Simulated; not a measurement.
HW16: several calculations on one system

## 1. Relaxation

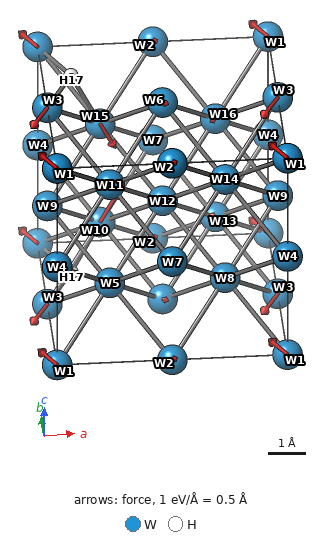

Starting geometry of a defect cell of composition HW16 with the computed forces as red arrows. A ball-and-stick model of the cell of the calculation, seen from a free direction.

It is an interstitial H in bcc W. The run prepares the start of a later molecular dynamics calculation, from a guessed geometry.

Method: DFT PBE, scalar-relativistic, plane waves, PAW. Set-up: plane-wave cutoff 420 eV; k-point mesh 2 × 2 × 2; occupations fermi dirac; smearing width 0.05 eV; no spin polarisation; atoms relaxed in a fixed cell; force threshold 0.08 eV/Å; at most 25 steps.

Question: Is this structure relaxed? If not, where do the atoms go?

Answer: It isn't relaxed: the largest force vector, on W3, is 2.35 eV/Å. The atoms end up moving mostly along the starting forces (cosine between the two patterns 0.93). Over 2 accepted moves (3 points after the start) the energy falls by 0.283 eV per cell of the calculation. The largest force component goes from 2.1 to 0.076 eV/Å. The line search rejected the trial step at point 1 of the run, counted from 0. The largest move is that of W10, 0.068 Å along [2 0 3]. Largest moves by element: W 0.068 Å, H 0.033 Å. The cell stays as it was. Some distances before and after: W10–W15 3.160 → 3.265 Å, W10–W15 (another image) 3.160 → 3.055 Å, W1–W10 2.737 → 2.841 Å, W1–W3 3.160 → 3.261 Å. The run took 13 s on 2 threads of AMD EPYC 9R45 96-Core Processor (Zen 5), on a shared host, peak memory 0.82 GiB.

Limits of the set-up: the k-point mesh may be coarse for a cell with partly filled bands; the periodic images lie only 6.3 Å apart, so the values are limited by the cell's size.

## 2. Dynamics

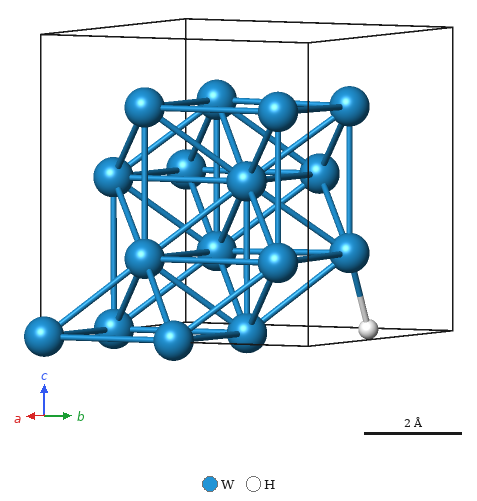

Starting frame of a dynamics run of W with an interstitial H (17 atoms in the cell). The picture is a ball-and-stick view of the simulation cell, seen from a free direction. Bonds to atoms that aren't drawn are left out.

Method: DFT PBE, scalar-relativistic, plane waves, PAW.

Input file:
```yaml
crystal:
  lattice:
    - [6.32, 0.0, 0.0]
    - [0.0, 6.32, 0.0]
    - [0.0, 0.0, 6.32]
  atoms:
    - { symbol: W, position: [-0.00589566, 0.00771638, 0.00025891] }
    - { symbol: W, position: [0.50033236, 0.00104208, 0.00017488] }
    - { symbol: W, position: [-0.00642913, 0.49172701, 0.0002301] }
    - { symbol: W, position: [-0.00010141, 0.00065984, 0.5001147] }
    - { symbol: W, position: [0.24997779, 0.24991405, 0.25099147] }
    - { symbol: W, position: [0.50016744, 0.49868757, 0.00018252] }
    - { symbol: W, position: [0.50286228, 0.00054683, 0.5004308] }
    - { symbol: W, position: [0.74678956, 0.24962103, 0.25075897] }
    - { symbol: W, position: [-0.00028233, 0.49903042, 0.5000939] }
    - { symbol: W, position: [0.25629715, 0.7498122, 0.25864001] }
    - { symbol: W, position: [0.24975438, 0.24989244, 0.74936738] }
    - { symbol: W, position: [0.50307955, 0.49908555, 0.50043841] }
    - { symbol: W, position: [0.74950761, 0.74982835, 0.25129377] }
    - { symbol: W, position: [0.74705663, 0.24962807, 0.74966241] }
    - { symbol: W, position: [0.25569806, 0.74978446, 0.74198887] }
    - { symbol: W, position: [0.74936018, 0.7498372, 0.7490243] }
    - { symbol: H, position: [0.12495144, 0.74954251, 0.0006455] }
basis:
  ecutwfc: 420.0
kpoints:
  mp_grid: { grid: [2, 2, 2] }
hamiltonian:
  xc: pbe
scf:
  occupations: { method: fermi_dirac, width: 0.05 }
  lower_state_search: "off"
md:
  timestep: 0.75
  n_steps: 280
  ensemble: nvt_langevin
  temperature: 1200.0
  initial_velocities: maxwell_boltzmann
  seed: 404538
  friction: 0.01
```

Launched with:
```bash
dft run input.yaml --threads 2 --pin off --max-ram 5120MiB --backend cpu --events-out ev --progress --plain --runs-dir out
```

Q: Predict how the run goes.

A: Over the second half the temperature averages 887 K (spread ±117 K). The potential energy in the second half lies on average 96.0 meV per atom above the first frame. In the second half of the run the atoms are, in the root-mean-square, this far from where they began (common drift taken out): H 1.10 Å, W 0.14 Å. Against the typical shortest distance between atoms in the first frame, about 2.7 Å, the H atoms wander away from their sites and keep going, while the W atoms only vibrate.

Along the run (each row but the first and the last is the mean over the interval that it begins):

```json
{"time (fs)": "0.0", "potential energy (meV/atom)": "0.0", "T (K)": "1129"}
{"time (fs)": "26.2", "potential energy (meV/atom)": "103.2", "T (K)": "656"}
{"time (fs)": "52.5", "potential energy (meV/atom)": "122.9", "T (K)": "704"}
{"time (fs)": "78.8", "potential energy (meV/atom)": "103.1", "T (K)": "998"}
{"time (fs)": "105.0", "potential energy (meV/atom)": "102.6", "T (K)": "875"}
{"time (fs)": "131.2", "potential energy (meV/atom)": "90.3", "T (K)": "979"}
{"time (fs)": "157.5", "potential energy (meV/atom)": "95.6", "T (K)": "925"}
{"time (fs)": "183.8", "potential energy (meV/atom)": "95.5", "T (K)": "769"}
{"time (fs)": "210.0", "potential energy (meV/atom)": "93.8", "T (K)": "833"}
```

The paths of the atoms:

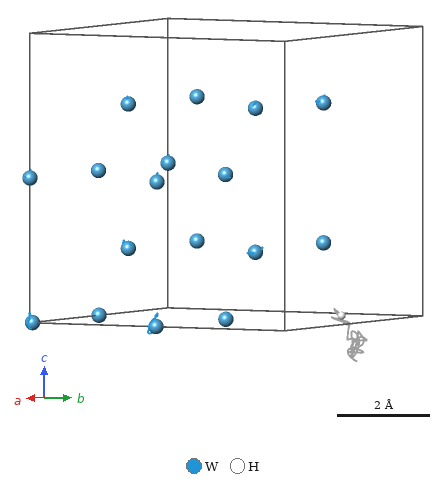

Limits of the set-up: the k-point mesh may be coarse for a cell with partly filled bands; the periodic images lie only 6.3 Å apart, so the values are limited by the cell's size.

The run took 11 min on 2 threads of AMD EPYC 9R45 96-Core Processor (Zen 5), with other jobs on the host, peak memory 0.95 GiB.

## 3. Dynamics

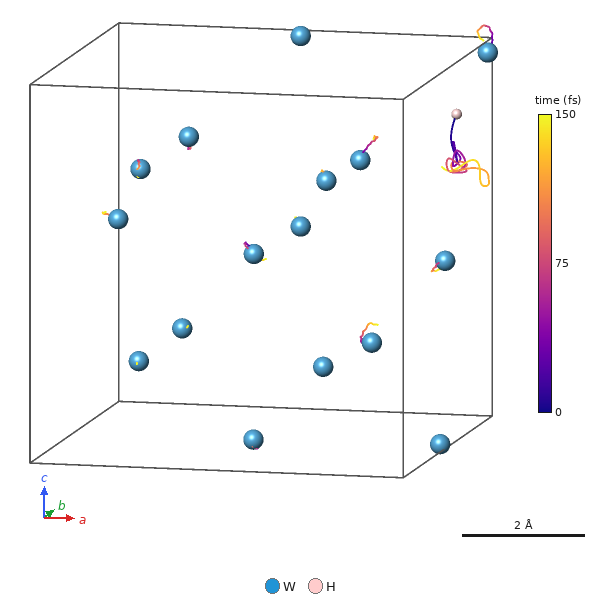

First-principles dynamics of W with an interstitial H (17 atoms in the cell), 150 fs long. It starts from the last geometry of an earlier run, with fresh velocities. Lines trace each atom's path, coloured by time; spheres stand at the starting positions. Seen slightly off an axis in the simulation cell.

Theory: DFT PBE, scalar-relativistic, plane waves, PAW. Settings: plane-wave cutoff 420 eV; k-point mesh 2 × 2 × 2; Fermi-Dirac smearing 0.05 eV; Nosé-Hoover thermostat (NVT); set temperature 1680 K; time step 0.5 fs; thermostat time 100.0 fs.

Question: What do the traces tell about the motion?

Answer: Root-mean-square distances from the starting positions over the second half, with the common drift of all atoms taken out: H 1.26 Å, W 0.24 Å. The run lasts only 150 fs, too short to tell vibration from diffusion. The mean temperature in the second half is 1491 K (standard deviation 83 K). The potential energy still changes at the end, so equilibrium isn't shown. The potential energy in the second half lies on average 71.9 meV per atom above the first frame. The conserved quantity stays between −0.11 and 0.11 meV per atom of its start. A straight-line fit has a slope that amounts to +0.0079 meV per atom over 150 fs (under 0.1 % of the mean kinetic energy), and the ripple about it is 0.1 % of the kinetic energy's fluctuation. With a drift under 2 % and a ripple under 7 %, the integration is accurate.

Limits of the set-up: the k-point mesh may be coarse for a cell with partly filled bands; the periodic images lie only 6.3 Å apart, so the values are limited by the cell's size.

Cost: 9.6 min on 2 threads of AMD EPYC 9R45 96-Core Processor (Zen 5), with other jobs on the host, peak memory 0.96 GiB.
